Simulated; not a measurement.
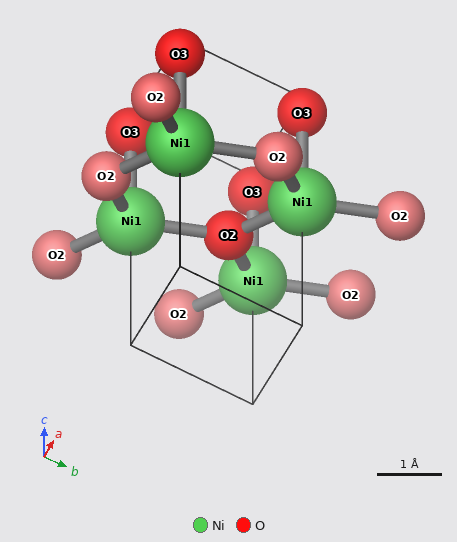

The structure as given in the input (ball-and-stick view of the cell of the calculation, seen at an oblique angle; neighbours outside the cell are drawn fainter; atoms are numbered from 1 in the order of the input). An atom can appear more than once, as a periodic image. Near neighbours in the periodic cell (some may lie outside the picture): Ni has 4 O at 1.58 to 1.60 Å; O has 3 Ni at 1.60 Å; O has 1 Ni at 1.58 Å.

## Single-point calculation of NiO$_{2}$

The run: single-point calculation of NiO$_{2}$ (P3m1, 3 atoms in the cell). Method and program: DFT PBE, scalar-relativistic, plane waves, PAW, spin-polarised.

The structure was made by a generator, so it may or may not be a known phase. Figures and captions count atoms from 1; the log counts them from 0 in places.

The program's output:
```
Engine: dft, aarch64-unknown-linux-gnu
Pseudopotentials: kind: paw
Pseudopotential: Ni, paw, valence charge 18, recommended cutoff 420 eV (normal), Ni.paw
Pseudopotential: O, paw, valence charge 6, recommended cutoff 420 eV (normal), O.paw
Functional definition: PBE
  parameter kappa = 0.804
  parameter beta = 0.06672455060314922
  exchange = pbe_x(kappa = kappa, mu = beta*pi^2/3)
  correlation = pbe_c(beta = beta)
Crystal: 3 atoms, lattice volume = 27.091 Å³
Basis set: ecut = 420 eV, 529 PW (Γ), exchange–correlation on 40×40×60 points (8 copies of the dense FFT grid, shifted against one another)
Bands: 20, of which v1, the nominal top of the filled ones, is band 15 counted from 1 (14 counted from 0)
Symmetry: 6 space group operations
Space group: P3m1 (ITA 156), of the structure as read, at distance tolerance 3.0e-5 Å
Magnetic group: BNS 156.49 (UNI 1279), of the structure as read, at distance tolerance 3.0e-5 Å
k-points: 24 of 144 (time reversal used)
Non-local potential: Ni, projectors of the file, l = 0: 3, l = 1: 2, l = 2: 3, l = 3: 1
Non-local potential: O, projectors of the file, l = 0: 2, l = 1: 2, l = 2: 1
PAW form: soft (Blöchl's): semilocal exchange-correlation on the pseudo side does not see the compensation charge
PAW one-centre angular grid: Ni, 590 points (default); XC on 64 Gauss nodes
PAW one-centre angular grid: O, 110 points (default); XC on 64 Gauss nodes
Initial density: superposition of atomic densities (chi_scale 0.1, normalization cell, long waves kept (reshape's long-wave potential 0.10 eV rms))
Starting moments: Σ|m| = 2 μB on 1 of 3 sites
Initial wavefunctions: pseudopotential atomic-orbital guess
Functional: x = pbe(κ = 0.804, μ = 0.2195149727645171), c = pbe(β = 0.06672455060314922)
SCF iter   1: F=—  HF=-6971.395764 eV  |F-HF|=—  |Δ(HF+E_count)|=         —  Δρ=3.65e-1 (↑1.33e-1 ↓3.65e-1)  dr2=5.93e1  dr2_m=5.96e0  M=0.301 μB ∫|m|=0.336 μB  β_m=0.30  ethr=3.10e-3  ⟨swp⟩=6.3  Hψ=4508  notcnv=0
preconditioner: auto → none  [metal: Δε(μ)=0.059 eV  Ē_g=16.231 eV  σ=0.100 eV  W_gap=0.32  n_scr=8 (ndim 8)  ℏωp=33.5 eV  f_vac=0.026  D(μ)=1.37/eV (n_scr^D=8)  sad-step TF]
SCF iter   2: F=—  HF=-6968.090958 eV  |F-HF|=—  |Δ(HF+E_count)|=    3.30e0  Δρ=2.01e-1 (↑2.01e-1 ↓1.14e-1)  dr2=1.70e1  dr2_m=1.02e0  M=1.393 μB ∫|m|=1.402 μB  β_m=0.30  ethr=3.10e-3  ⟨swp⟩=3.8  Hψ=2674  notcnv=0  defer=26
SCF iter   3: F=—  HF=-6966.075237 eV  |F-HF|=—  |Δ(HF+E_count)|=    2.02e0  Δρ=1.25e-1 (↑1.25e-1 ↓1.05e-1)  dr2=8.75e-1  dr2_m=2.93e0  M=0.889 μB ∫|m|=0.915 μB  β_m=0.30  ethr=3.10e-3  ⟨swp⟩=2.9  Hψ=2339  notcnv=0  defer=29
Mixer restart at iter 3: flushing history
spin-set hold released at iteration 3 (the charge has settled, or the pull on large starting moments outlasts its swing): the magnetisation degrees of freedom join the quasi-Newton model from the next iteration; the mixer history was flushed
SCF iter   4: F=—  HF=-6966.585607 eV  |F-HF|=—  |Δ(HF+E_count)|=   5.10e-1  Δρ=1.55e-1 (↑6.77e-2 ↓1.55e-1)  dr2=6.02e0  dr2_m=2.49e0  M=0.716 μB ∫|m|=0.732 μB  β_m=0.43  ethr=2.92e-3  ⟨swp⟩=2.7  Hψ=1713  notcnv=0  defer=26
SCF iter   5: F=—  HF=-6970.452745 eV  |F-HF|=—  |Δ(HF+E_count)|=    3.87e0  Δρ=1.84e-1 (↑1.84e-1 ↓1.48e-1)  dr2=2.69e1  dr2_m=2.17e-1  M=0.953 μB ∫|m|=0.961 μB  β_m=0.14  ethr=2.92e-3  ⟨swp⟩=3.5  Hψ=2385  notcnv=0  defer=26  recentre
SCF iter   6: F=—  HF=-6966.822856 eV  |F-HF|=—  |Δ(HF+E_count)|=    3.63e0  Δρ=1.06e-1 (↑1.06e-1 ↓6.57e-2)  dr2=5.33e0  dr2_m=8.51e-1  M=0.619 μB ∫|m|=0.654 μB  β_m=0.11  ethr=2.92e-3  ⟨swp⟩=3.8  Hψ=2390  notcnv=0  defer=27
SCF iter   7: F=—  HF=-6966.657909 eV  |F-HF|=—  |Δ(HF+E_count)|=   1.65e-1  Δρ=7.75e-2 (↑7.75e-2 ↓2.95e-2)  dr2=2.32e0  dr2_m=3.73e-1  M=0.562 μB ∫|m|=0.587 μB  β_m=0.27  ethr=2.92e-3  ⟨swp⟩=2.0  Hψ=1536  notcnv=0  defer=29
SCF iter   8: F=—  HF=-6966.737151 eV  |F-HF|=—  |Δ(HF+E_count)|=   7.92e-2  Δρ=5.17e-2 (↑2.65e-2 ↓5.17e-2)  dr2=1.62e0  dr2_m=4.14e-2  M=0.393 μB ∫|m|=0.411 μB  β_m=0.32  ethr=2.92e-3  ⟨swp⟩=3.2  Hψ=1554  notcnv=0  defer=29
SCF iter   9: F=—  HF=-6966.622171 eV  |F-HF|=—  |Δ(HF+E_count)|=   1.15e-1  Δρ=2.38e-2 (↑2.63e-3 ↓2.38e-2)  dr2=1.26e-1  dr2_m=3.84e-2  M=0.447 μB ∫|m|=0.464 μB  β_m=0.66  ethr=2.92e-3  ⟨swp⟩=2.0  Hψ=1534  notcnv=0  defer=25
SCF iter  10: F=—  HF=-6966.641185 eV  |F-HF|=—  |Δ(HF+E_count)|=   1.90e-2  Δρ=1.26e-2 (↑9.55e-3 ↓1.26e-2)  dr2=5.56e-2  dr2_m=1.57e-2  M=0.553 μB ∫|m|=0.587 μB  β_m=0.77  ethr=4.22e-4  ⟨swp⟩=1.6  Hψ=1144  notcnv=0  defer=25
SCF iter  11: F=—  HF=-6966.647174 eV  |F-HF|=—  |Δ(HF+E_count)|=   5.99e-3  Δρ=7.71e-3 (↑6.97e-3 ↓7.71e-3)  dr2=5.16e-2  dr2_m=9.03e-4  M=0.558 μB ∫|m|=0.609 μB  β_m=0.66  ethr=1.85e-4  ⟨swp⟩=2.1  Hψ=1659  notcnv=0  defer=25
SCF iter  12: F=—  HF=-6966.646313 eV  |F-HF|=—  |Δ(HF+E_count)|=   8.61e-4  Δρ=7.05e-3 (↑6.87e-3 ↓7.05e-3)  dr2=5.59e-2  dr2_m=5.47e-4  M=0.558 μB ∫|m|=0.610 μB  β_m=0.75  ethr=1.72e-4  ⟨swp⟩=1.0  Hψ=1083  notcnv=0  defer=25
SCF iter  13: F=—  HF=-6966.642555 eV  |F-HF|=—  |Δ(HF+E_count)|=   3.76e-3  Δρ=3.09e-3 (↑3.09e-3 ↓2.97e-3)  dr2=8.99e-3  dr2_m=1.50e-4  M=0.560 μB ∫|m|=0.626 μB  β_m=0.77  ethr=1.72e-4  ⟨swp⟩=1.0  Hψ=932  notcnv=0  defer=25
SCF iter  14: F=—  HF=-6966.641946 eV  |F-HF|=—  |Δ(HF+E_count)|=   6.09e-4  Δρ=9.53e-4 (↑9.53e-4 ↓7.01e-4)  dr2=3.82e-4  dr2_m=8.91e-5  M=0.561 μB ∫|m|=0.634 μB  β_m=0.88  ethr=3.00e-5  ⟨swp⟩=1.0  Hψ=964  notcnv=0  defer=25
SCF iter  15: F=—  HF=-6966.641997 eV  |F-HF|=—  |Δ(HF+E_count)|=   5.11e-5  Δρ=3.88e-4 (↑3.88e-4 ↓3.46e-4)  dr2=9.64e-5  dr2_m=4.55e-6  M=0.563 μB ∫|m|=0.640 μB  β_m=0.72  ethr=1.27e-6  ⟨swp⟩=1.3  Hψ=975  notcnv=0  defer=25
SCF iter  16: F=—  HF=-6966.641948 eV  |F-HF|=—  |Δ(HF+E_count)|=   4.96e-5  Δρ=1.28e-4 (↑1.28e-4 ↓1.27e-4)  dr2=1.00e-5  dr2_m=4.96e-7  M=0.563 μB ∫|m|=0.642 μB  β_m=0.59  ethr=3.21e-7  ⟨swp⟩=2.6  Hψ=1380  notcnv=0  defer=25
SCF iter  17: F=—  HF=-6966.641946 eV  |F-HF|=—  |Δ(HF+E_count)|=   1.55e-6  Δρ=3.30e-5 (↑2.16e-5 ↓3.30e-5)  dr2=3.73e-7  dr2_m=1.11e-7  M=0.563 μB ∫|m|=0.643 μB  β_m=0.61  ethr=3.34e-8  ⟨swp⟩=2.4  Hψ=1350  notcnv=0  defer=25
SCF iter  18: F=—  HF=-6966.641946 eV  |F-HF|=—  |Δ(HF+E_count)|=   5.04e-8  Δρ=2.36e-5 (↑1.55e-5 ↓2.36e-5)  dr2=2.72e-7  dr2_m=3.36e-8  M=0.563 μB ∫|m|=0.643 μB  β_m=0.66  ethr=1.24e-9  ⟨swp⟩=2.3  Hψ=1288  notcnv=0  defer=25
SCF iter  19: F=—  HF=-6966.641946 eV  |F-HF|=—  |Δ(HF+E_count)|=   4.48e-8  Δρ=2.71e-5 (↑1.97e-5 ↓2.71e-5)  dr2=6.01e-7  dr2_m=1.49e-8  M=0.563 μB ∫|m|=0.643 μB  β_m=0.46  ethr=9.07e-10  ⟨swp⟩=2.2  Hψ=1242  notcnv=0  defer=25
iter 20 did not close the SCF: its close was put off for a magnetic moment that had not settled (scf_convergence_deferred on its scf_iter line)
SCF iter  20: F=-6966.641946 eV  HF=-6966.641946 eV  |F-HF|=1.62e-8  |Δ(HF+E_count)|=   4.50e-8  Δρ=4.93e-6 (↑4.45e-6 ↓4.93e-6)  dr2=1.73e-8  dr2_m=1.57e-9  M=0.563 μB ∫|m|=0.643 μB  β_m=0.49  ethr=3.33e-10  ⟨swp⟩=5.8  Hψ=3639  notcnv=0
SCF iter  21: F=-6966.641946 eV  HF=-6966.641946 eV  |F-HF|=2.09e-11  |Δ(HF+E_count)|=  7.89e-10  Δρ=1.09e-6 (↑1.09e-6 ↓6.76e-7)  dr2=1.56e-10  dr2_m=1.57e-10  M=0.563 μB ∫|m|=0.643 μB  ethr=5.76e-11  ⟨swp⟩=2.0  Hψ=2582  notcnv=0
SCF 1 converged in 21 iterations: F = -6966.641946 eV  dr2 = 1.56e-10
  greatest PAW one-centre occupation: 1.001 electrons in one spin orbital (limit 2), on the Ni atom at site 0 (counted from 0), in its partial waves of l = 1
```

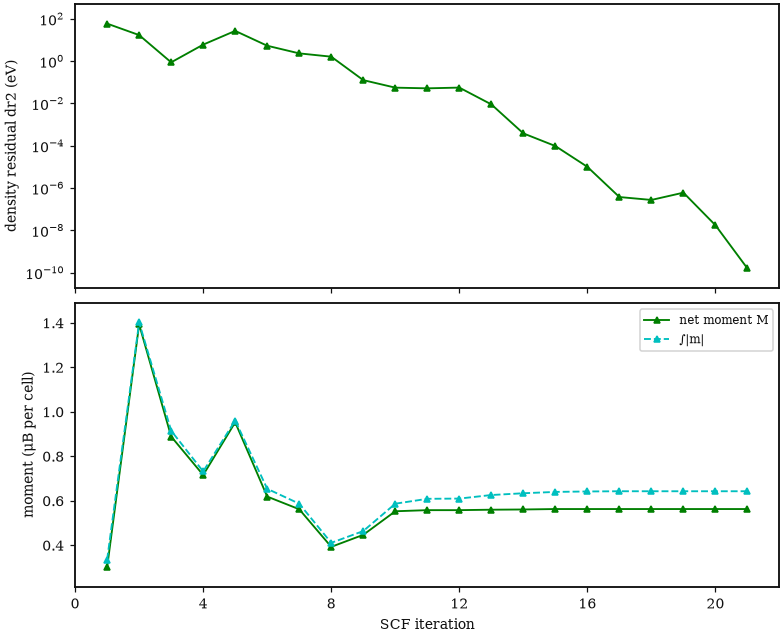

Convergence of the self-consistent field: density residual dr2 and magnetic moment against the SCF iteration. The residual falls unevenly and jumps up by a factor of two or more 3 times on the way down. The net moment goes from 0.3 to 0.6 μB per cell, with excursions between 0.3 and 1.4 on the way.

```
SCF converged after 21 iterations
Magnetization: 0.5631 μB (15.2815 up, 14.7185 down)
Absolute magnetization: 0.6688 μB (∫|ρ↑−ρ↓|, with the PAW one-centre terms)
Spin contamination: 0.0471 ħ² per cell (⟨S²⟩ above its minimum at these occupations)
Per-site moments (μB) at R_I (Å): [(0.05531738466029993, 0.6519091305517406), (-0.011177555722758052, 0.661667368145653), (0.41051018186185173, 0.6519091305517406)]
Free energy (F): -6966.641946 eV
Harris-Foulkes:  -6966.641946 eV  (|F-HF|=2.09e-11)
Internal energy: -6966.634724 eV  (E = F + TS)
E sigma→0 (E₀):  -6966.638335 eV
Entropy (-TS):   -0.007223 eV (-2.408 meV/atom)
Fermi energy:    10.838103 eV
--- Per-component energies (eV) ---
  E_band       = -442.822895
  E_kinetic    = 638.439753
  E_local      = -5593.321435  (includes V_loc(G=0)·N_el)
  E_nonlocal   = 730.236736
  E_hartree    = 2329.864209
  E_xc         = -233.672996
  E_vxc        = -299.511153  (∫ρ·V_xc dr)
  E_paw        = -1937.063817  (= ΣΔE_a)
  E_vpaw       = -578.399832  (= ΣTr[D̂ρ^β])
  E_aug_tail   = 0.005234  (compensation charges beyond the density's cutoff)
  E_ewald      = -2901.122407
  E_smearing   = -0.007223  (= −TS)
  E_closure    = -0.000000  (closes the sum)
  Σ components = -6966.641946   (vs F -6966.641946, Δ=0.00e0)
--- Forces (eV/Å), atoms counted from 1 ---
  atom   1  Ni    -0.00000000    -0.00000000    -1.94388557
  atom   2  O     -0.00000000     0.00000000    -4.00847388
  atom   3  O      0.00000000     0.00000000     5.95234993
  max |Σ_I F_I| component: 9.52e-6 eV/Å
--- Stress (GPa, compression-positive) ---
      122.883484       0.000000       0.000000
       -0.000000     122.883484       0.000000
        0.000000       0.000000      47.326404
  P = ⅓ Tr σ = 97.6978 GPa (976.978 kbar)
--- Band table (eV; the first three rows and the last of 48) ---
  k-point 0 ↑: bands = ["-94.6652", "-55.2213", "-55.0100", "-55.0100", "-11.5627", "-7.8545", "1.3425", "1.3425", "4.0340", "6.4434", "6.6551", "6.6551", "10.1727", "10.1727", "11.0294", "13.6431", "13.6431", "16.3352", "23.9095", "25.4845"]
  k-point 1 ↑: bands = ["-94.6652", "-55.2213", "-55.0100", "-55.0100", "-11.4944", "-7.9237", "1.3450", "1.3450", "3.9305", "6.0978", "6.5652", "6.5652", "10.3318", "10.3318", "11.5101", "13.6230", "13.6230", "16.9780", "22.8067", "26.6096"]
  k-point 2 ↑: bands = ["-94.6652", "-55.2214", "-55.0100", "-55.0100", "-11.4229", "-7.9966", "1.3474", "1.3474", "3.8293", "5.8120", "6.4813", "6.4813", "10.4879", "10.4879", "11.9051", "13.6010", "13.6010", "17.8962", "21.7085", "27.8993"]
  k-point 23 ↓: bands = ["-94.5856", "-55.0676", "-55.0419", "-55.0266", "-10.0439", "-6.4654", "2.3881", "3.0273", "3.1949", "4.8977", "5.6027", "6.4221", "8.8275", "10.1223", "10.3009", "10.5790", "13.3951", "22.3890", "22.9132", "25.0900"]
--- Löwdin populations: 3 sites ---
  site symbol       q [e]    m [muB]
     0     Ni     16.7593     0.0419
     1      O      6.6362    -0.0243
     2      O      6.4530     0.5518
  spilling = 0.005052 (of n_electrons = 30.000000)
```

File populations.tsv:
```
# site	symbol	l	j	q_up	q_dn
# orbitals = lowdin
# n_electrons = 30.000000
# spilling = 0.005052
0	Ni	0_3S	-	0.996130	0.996147
0	Ni	0_4S	-	0.212420	0.216439
0	Ni	1_3P	-	2.993693	2.993923
0	Ni	2_3D	-	4.198324	4.152192
1	O	0_2S	-	0.882184	0.882353
1	O	1_2P	-	2.423740	2.447920
2	O	0_2S	-	0.946414	0.943962
2	O	1_2P	-	2.555974	2.006633
```

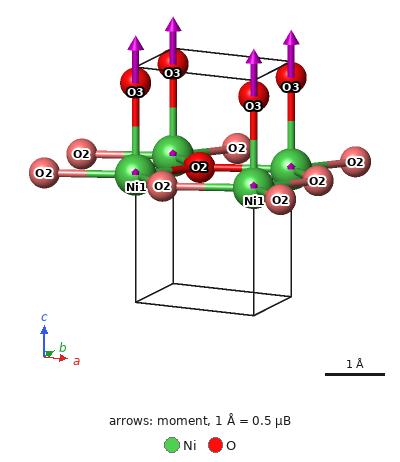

Magnetic moments of the sites as pink arrows (ball-and-stick view of the cell of the calculation, seen slightly off an axis; neighbours outside the cell are drawn fainter; atoms are numbered from 1 in the order of the input); small moments hardly show. The run is collinear, so the axis drawn is arbitrary. Site moments: O3 (0.41 μB); Ni1 (0.06 μB). They are counted near the atoms and needn't add up to the moment of the cell.

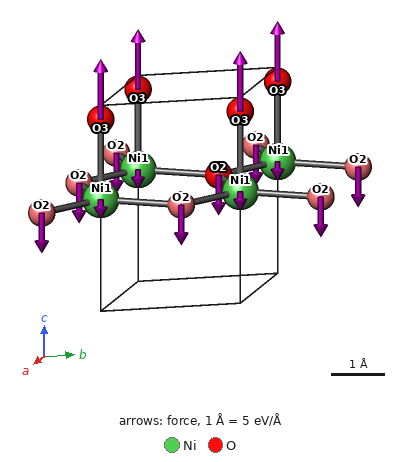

Forces on the atoms as pink arrows (ball-and-stick view of the cell of the calculation, seen slightly off an axis; neighbours outside the cell are drawn fainter; atoms are numbered from 1 in the order of the input). The largest act on O3 (5.95 eV/Å); O2 (4.01 eV/Å); Ni1 (1.94 eV/Å). The geometry is not a stationary point of this energy.

This output came from the following input.

The input:
```yaml
crystal:
  lattice:
    - [2.77817842, 0.0, 0.0]
    - [-1.38908921, 2.40597309, 0.0]
    - [0.0, 0.0, 4.0530443]
  atoms:
    - { symbol: Ni, position: [0.0, 0.0, 0.542614], spin: 2.0 }
    - { symbol: O, position: [0.33333333, 0.66666667, 0.53918966] }
    - { symbol: O, position: [0.0, 0.0, 0.93253961] }
basis:
  ecutwfc: 420
kpoints:
  mp_grid: { grid: [6, 6, 4] }
hamiltonian:
  xc: pbe
scf:
  occupations: { method: gaussian, width: 0.1 }
  lower_state_search: "off"
output:
  forces: true
  stress: true
  eigenvalues: true
  populations: true
magnetization:
  spin_polarized: true
```

Launch command:
```bash
dft run input.yaml --threads 1 --pin off --max-ram 2560MiB --backend cpu --events-out ev --progress --plain --runs-dir out
```

Key numbers:

```csv
quantity,value
outcome,converged
space group (tolerance 0.01 Å),P3m1 (156)
electrons treated,30
free energy,−6966.6419 eV
Fermi energy,10.838 eV
gap on the k-point mesh,none (metallic)
net moment of the cell,0.56 μB
integrated absolute moment,0.67 μB
pressure,97.70 GPa
largest force (length of the vector),5.952 eV/Å
hardware,"1 thread of Arm Neoverse V2, 24 GiB of memory available, shared host"
wall time,5.7 s
peak memory,0.28 GiB
```
